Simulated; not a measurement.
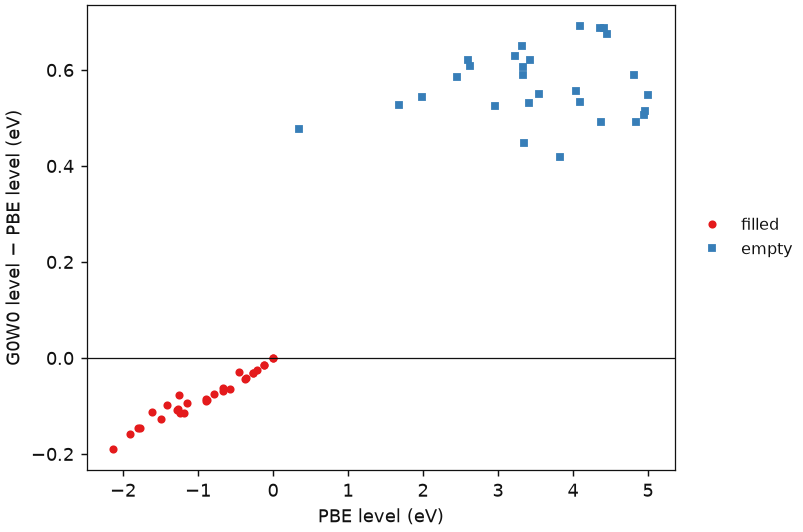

Change of each level from PBE to G0W0 against its PBE energy, both sets counted from their own valence top.

System: InGaN₂ (ordered alloy on wurtzite lattice), space group P3m1, 4 atoms in the cell, relaxed with r2SCAN; a = 3.359 Å, c = 5.505 Å (hexagonal axes). Starting point: PBE, built-in PAW set, no spin polarisation, no spin-orbit coupling, 6×6×4 k mesh, 420 eV cutoff, fixed occupations. Many-body step: G0W0 with empty bands 160, screening cutoff 120 eV and frequency treatment contour deformation.

> What does G0W0 do to the gap?

Over the k points that were corrected, the smallest gap goes from 0.35 eV in PBE (direct at Γ) to 0.83 eV in G0W0 (direct at Γ), a change of +0.48 eV.

> Is the correction a rigid shift of the empty levels?

Counted from the valence top, the lowest empty level moves by +0.48 eV at Γ, +0.62 eV at A and +0.45 eV at L; over the 15 points that were corrected the shifts run from +0.45 to +0.65 eV: a spread of 0.20 eV on a mean of 0.56 eV, so one scissor shift doesn't describe this level. Only two empty levels a point were corrected, so a higher one could drop under them. The top filled level also moves against the valence top, by −0.13 eV at L.

> Is the valence band stretched or squeezed?

Down to 2.1 eV under the top, the filled levels drop by about 0.08 eV more for each eV of depth, so the valence band is stretched by about 8 %.

| k point | PBE direct gap (eV) | G0W0 direct gap (eV) |
| --- | --- | --- |
| Γ | 0.35 | 0.83 |
| A | 2.87 | 3.52 |
| L | 4.84 | 5.41 |

The filled d shell of Ga and In makes such GW gaps lie low. The GW screening of so narrow a gap isn't settled on this k mesh. The k mesh is thin for GW. The cell was built by a generator and needn't be a form met in nature. Bands, cutoffs and mesh are finite, so these values aren't at the basis limit.

Timing: the run behind this (4 atoms in its input) took 5.1 min (wall time) on 2 threads of Intel Xeon Platinum 8375C (Ice Lake), with a peak memory of 0.59 GiB. Launch command: `dft run input.yaml --threads 2 --pin off --max-ram 2211MiB --backend cpu --events-out ev --progress --plain --runs-dir out`. The host was shared, and the program was a development build.
